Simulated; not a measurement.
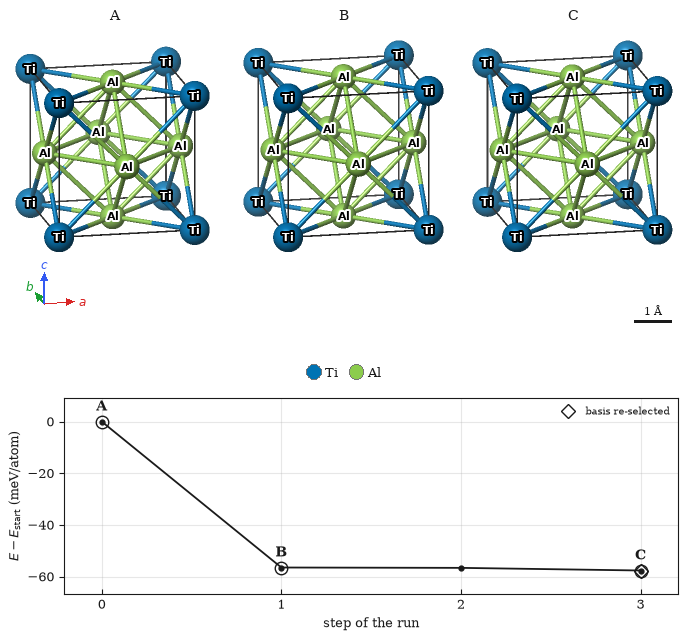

Frames of a relaxation of a crystal of TiAl₃ (a generated structure, set up in Pm-3m) (coarse preliminary run), marked on the history of the run. The picture is a ball-and-stick view of the cell of the calculation, seen slightly off an axis.

Computed with DFT PBE, scalar-relativistic, plane waves, PAW. (plane-wave cutoff 420 eV; k-point mesh 4 × 4 × 4; occupations gaussian; smearing width 0.1 eV; no spin polarisation; cell and atoms relaxed; force threshold 0.04 eV/Å; at most 70 steps)

Describe the path.

The energy falls by 57.7 meV per atom in 2 accepted moves (3 points after the start). All forces vanish by symmetry, so only the cell relaxes. Pressure: 13.17 GPa at the start and 0.04 GPa at the end. At 1 point the geometry stayed and the basis and grid were re-selected for the new cell (energy shift of 1.0 meV per atom at most each time). The atoms keep their places relative to the cell (all moves are under 0.005 Å). The volume changes by +10.7 %, with a = b = c 3.848 → 3.981 Å (+3.4 %). Some distances before and after: Al–Ti 2.721 → 2.815 Å, Al–Al 2.721 → 2.815 Å. The space group stays Pm-3m (No. 221). The run took 1.8 s on 1 thread of AMD EPYC 9R45 96-Core Processor (Zen 5), with other jobs on the host, peak memory 0.33 GiB. Energy changes below include the shifts from bases selected anew. From step 0 to 1: volume +11.1 %, energy −56.5 meV per atom. From step 1 to 3: volume −0.4 %, energy −1.2 meV per atom.

Limits of the set-up: the k-point mesh may be coarse for a cell with partly filled bands.
